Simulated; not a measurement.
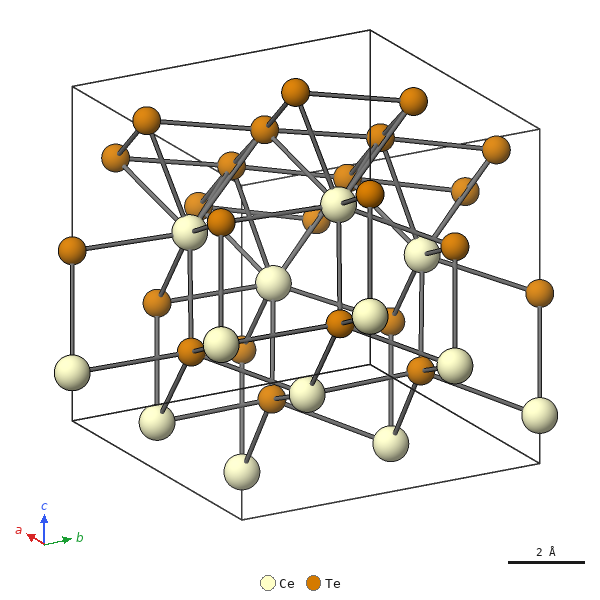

A ball-and-stick rendering, viewed from a general direction. The wireframe shows the supercell. The host is CeTe₂, in a cell of 24 sites, and the cell is neutral.

Question: Identify the point defect.

Answer: A tellurium vacancy. Around the empty site lie five Ce at about 3.3 Å.

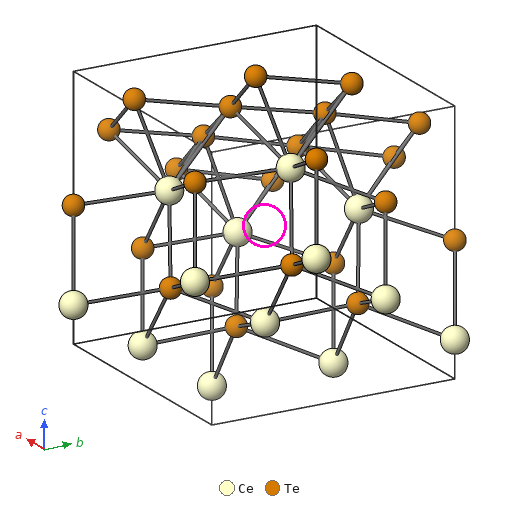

The same cell with a ring at the defect's site.

The initial geometry was a structure type filled with these elements by a generator (whether the compound takes this form wasn't checked), repeated into a supercell with a point defect put in. Earlier steps of the study may have refined or changed the cell and positions. It was set up as input for a calculation with the program.

The PBE+U relaxation behind this (23 atoms in its input) was stopped at its time limit after 31 min of wall time on 8 threads of Arm Neoverse N1, with a peak memory of 7.6 GiB. The machine was shared with other jobs. The program was a development build.
